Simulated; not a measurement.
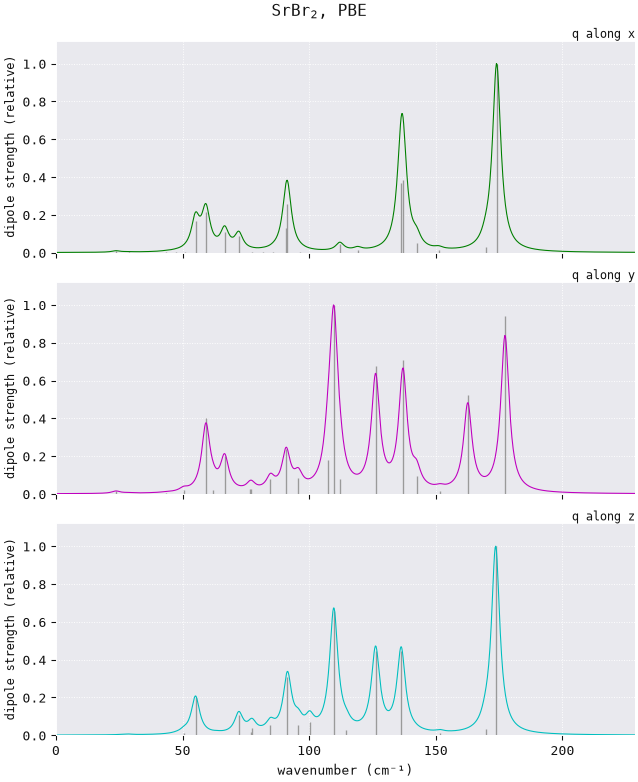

Figure. Polar optical modes, transverse and longitudinal, for each direction of approach to the zone centre for SrBr₂, space group Aea2 (No. 41) (cell built by us, not taken from a database). Lines are broadened by Lorentzians of 4 cm⁻¹ full width; each panel is scaled to its strongest line.

Along x the polar lines lie at 55.1, 59.2, 66.6, 72.2, 90.9, 91.4, 112.1, 136.3, 137.0, 142.4, 169.6, 174.0 cm⁻¹; along y the polar lines lie at 59.2, 66.6, 84.7, 90.9, 95.7, 107.5, 109.7, 112.1, 126.2, 137.0, 142.4, 162.6, 177.3 cm⁻¹; along z the polar lines lie at 55.1, 72.2, 77.5, 84.7, 91.4, 95.7, 100.2, 109.7, 114.7, 126.2, 136.3, 169.6, 173.6 cm⁻¹ (lines above 2 % of the strongest).

How it was computed, with an electronic-structure code: optical phonons of an insulator on the approach to the zone centre along x, y and z with the field of polar modes, imaginary frequencies are negative, field response on a mesh refined by the program; plane waves with PAW datasets. Level: PBE, no spin polarisation.

- wave cutoff: 420 eV
- k mesh: 2×4×4
- occupations: fixed
- pressure: 0 GPa

Structure:
```
Sr Br
1.0
    15.61464    0.00000    0.00000
     0.00000    3.72066    3.70399
     0.00000   -3.72066    3.70399
Sr Br
4 8
Cartesian
  2.0702 0.9233 2.1773
  9.8776 -0.9233 5.8813
  13.5444 -0.9233 2.1773
  5.7371 0.9233 5.8813
  4.1753 2.8066 4.0320
  11.4394 -2.8066 4.0320
  3.6321 -0.9141 4.0320
  11.9826 0.9141 4.0320
  14.9079 -1.9388 4.8919
  7.1006 -1.7819 4.8919
  0.7068 1.9388 4.8919
  8.5141 1.7819 4.8919
```

The PBE phonon run behind this took 4.3 min on 4 threads of Arm Neoverse V2, with a peak memory of 3.1 GiB. Command: `dft run input.yaml --threads 4 --pin off --max-ram 8192MiB --backend cpu --events-out ev --progress --plain --runs-dir out`. The host was shared, so the time is rough. The program was a development build.
